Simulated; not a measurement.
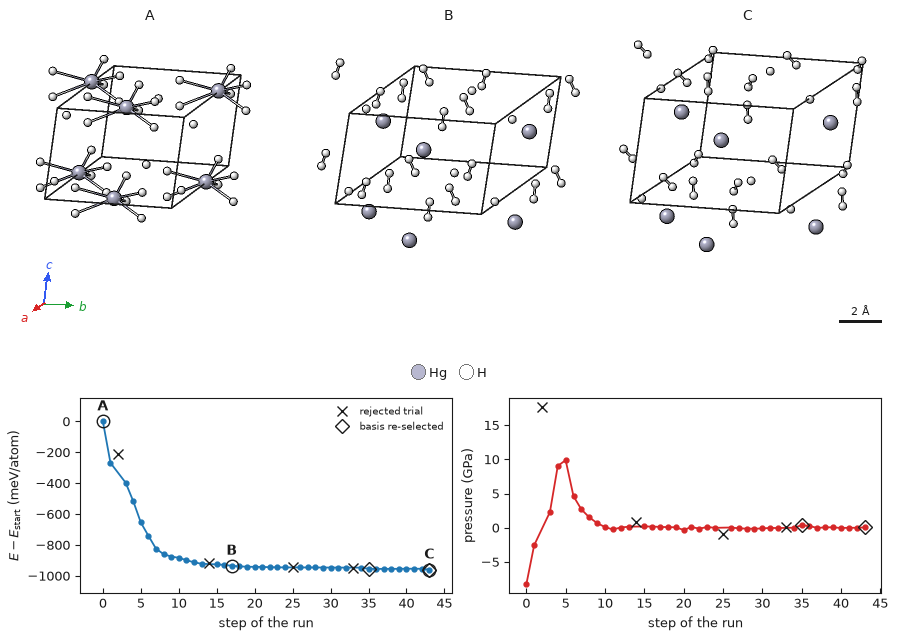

Frames of a relaxation of a crystal of HgH8 (a generated structure, set up in Cm) (coarse preliminary run), marked on the history of the run. The picture is a ball-and-stick view of the conventional cell (2 times the calculation's cell), seen slightly off an axis. Lengths and directions refer to the drawn axes.

Method: DFT PBE, scalar-relativistic, plane waves, PAW.

Input
```yaml
crystal:
  lattice:
    - [4.60867226, -3.19584264, 0.0]
    - [4.60867226, 3.19584264, 0.0]
    - [-2.03585906, 0.0, 4.03083153]
  atoms:
    - { symbol: Hg, position: [0.60526699, 0.60526699, 0.99081802] }
    - { symbol: H, position: [0.79899597, 0.27662599, 0.151641] }
    - { symbol: H, position: [0.74016899, 0.21139701, 0.83920002] }
    - { symbol: H, position: [0.21139701, 0.74016899, 0.83920002] }
    - { symbol: H, position: [0.27662599, 0.79899597, 0.151641] }
    - { symbol: H, position: [0.20123599, 0.20123599, 0.17013299] }
    - { symbol: H, position: [0.78322798, 0.78322798, 0.82500798] }
    - { symbol: H, position: [0.14244001, 0.14244001, 0.86887503] }
    - { symbol: H, position: [0.84778303, 0.84778303, 0.13570599] }
basis:
  ecutwfc: 420
kpoints:
  mp_grid: { grid: [4, 4, 4] }
hamiltonian:
  xc: pbe
scf:
  occupations: { method: gaussian, width: 0.1 }
  lower_state_search: "off"
output:
  forces: true
  stress: true
  eigenvalues: true
relax:
  adjacent_minimum: "off"
  f_tol: 0.04
  max_steps: 70
  cell: { stress_tol: 0.4 }
```

Launched with:
```bash
dft run input.yaml --threads 1 --pin off --max-ram 2560MiB --backend cpu --events-out ev --progress --plain --runs-dir out
```

> Describe the path.

After 37 accepted moves (43 points after the start) the energy has fallen by 959 meV per atom. Largest force component: 3.9 eV/Å at the start, 0.02 eV/Å at the end. The pressure goes from −8.28 to 0.06 GPa. The line search rejected the trial steps at points 2, 14, 25, 33 of the run, counted from 0. At 2 points the geometry stayed and the basis and grid were re-selected for the new cell (energy shift of 7.3 meV per atom at most each time). The largest moves relative to the cell, 2.08 Å, are those of Hg1 and H7. Hg1 goes along −c. By element the largest moves are Hg 2.08 Å, H 2.07 Å. Cell: a 9.217 → 11.271 Å (+22.3 %), b 6.392 → 7.503 Å (+17.4 %), c 4.516 → 5.188 Å (+14.9 %), β 116.8° → 115.6°. Volume +66.6 %. Some distances before and after: Hg1–H9 2.026 → 4.324 Å, Hg1–H7 2.088 → 4.286 Å, Hg1–H3 2.003 → 4.020 Å, Hg1–H2 2.027 → 3.312 Å. New near contacts form: H2–H3 (1.26 → 0.75 Å), H4–H5 (1.26 → 0.75 Å), H6–H8 (1.22 → 0.75 Å), H7–H9 (1.25 → 0.75 Å). Near contacts open: Hg1–H3 (2.00 → 4.02 Å), Hg1–H4 (2.00 → 4.02 Å). The space group stays Cm (No. 8). Energy changes below include the shifts from bases selected anew. From step 0 to 17: Hg1 moves most (1.88 Å), volume +30.2 %, energy −935 meV per atom. From step 17 to 43: H9 moves most (1.34 Å), volume +28.0 %, energy −24.8 meV per atom.

The PBE cell relaxation behind this (9 atoms in its input) took 3.2 min (wall time) on one thread of AMD EPYC 7B13 (Zen 3), with a peak memory of 0.48 GiB. The host was shared with other jobs. The program was a development build.
